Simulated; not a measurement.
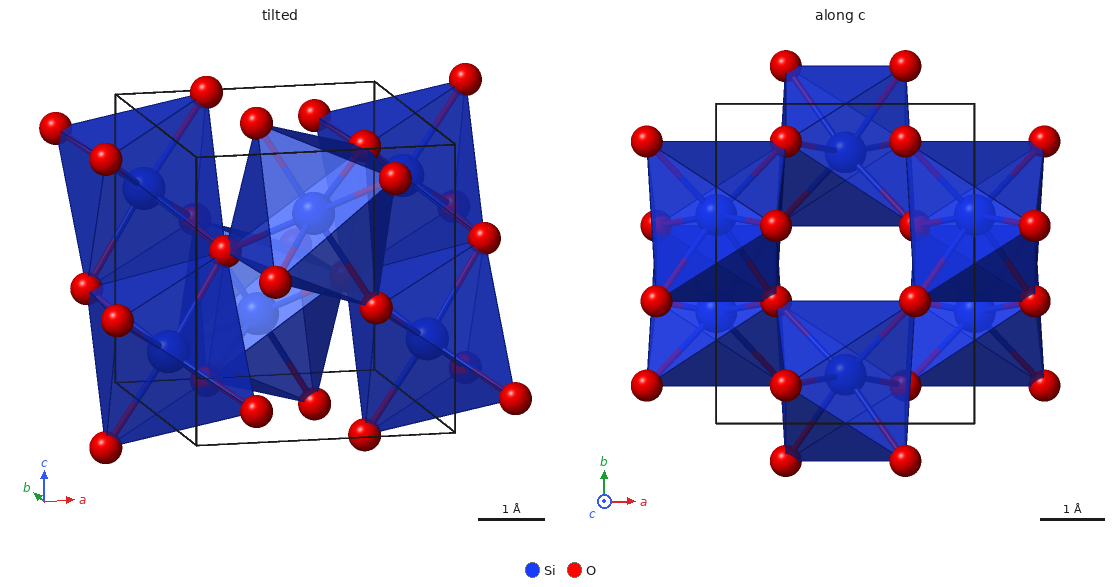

Crystal structure, polyhedral style, seen slightly off an axis and along the c axis. The wireframe shows the conventional unit cell. A few atoms beyond the faces are included.

SiO$_{2}$, space group Pbcn (No. 60), a = 4.071 Å, b = 5.030 Å, c = 4.483 Å, α = 90.00°, β = 90.00°, γ = 90.00°. The model was built from a structure type filled with these elements by a generator (whether the compound takes this form wasn't checked). Earlier steps of the study may have refined or changed the cell and positions. The program was used for an electronic-structure calculation on it.

This one geometry was computed with an electronic-structure code (DFT, plane waves, PAW) at four levels of theory: PBE0, HSE06, PBE and r2SCAN. It was relaxed beforehand with r2SCAN.

Question: Which level gives the highest pressure at this volume, and what does that say about its equilibrium volume?

Answer: Highest: PBE (9.7 GPa), which points to the largest equilibrium volume. Lowest, with the smallest volume: PBE0 (-2.1 GPa) and HSE06 (-2.1 GPa). Levels within 0.5 GPa of each other can't be told apart.

Question: How does the band gap change with the level of theory?

Answer: PBE: a gap of 5.81 eV, direct; r2SCAN: a gap of 6.75 eV, direct; HSE06: a gap of 7.86 eV, direct; PBE0: a gap of 8.63 eV, direct.

Question: Collect the results in a table.

Answer:
| level | cutoff (eV) | k-mesh of the run's cell | gap (eV) | pressure (GPa) |
| --- | --- | --- | --- | --- |
| PBE0 | 420 | 4×4×4 | 8.63 | -2.1 |
| HSE06 | 420 | 4×4×4 | 7.86 | -2.1 |
| PBE | 420 | 6×6×6 | 5.81 | 9.7 |
| r2SCAN | 500 | 6×6×6 | 6.75 | 0.0 |

Gaps are taken on the k-mesh, the band path or extra points of each run.

Wall-clock times with 12 atoms in the input: PBE band structure, 2.3 s; r2SCAN single point, 4.7 s; HSE06 single point, 30 s; PBE0 single point, 37 s. They ran on one NVIDIA H100 GPU, with 2 threads of AMD EPYC 7R13 (Zen 3). The times give a sense of scale, and aren't a controlled comparison. The hosts were shared with other jobs. The program was a development build.
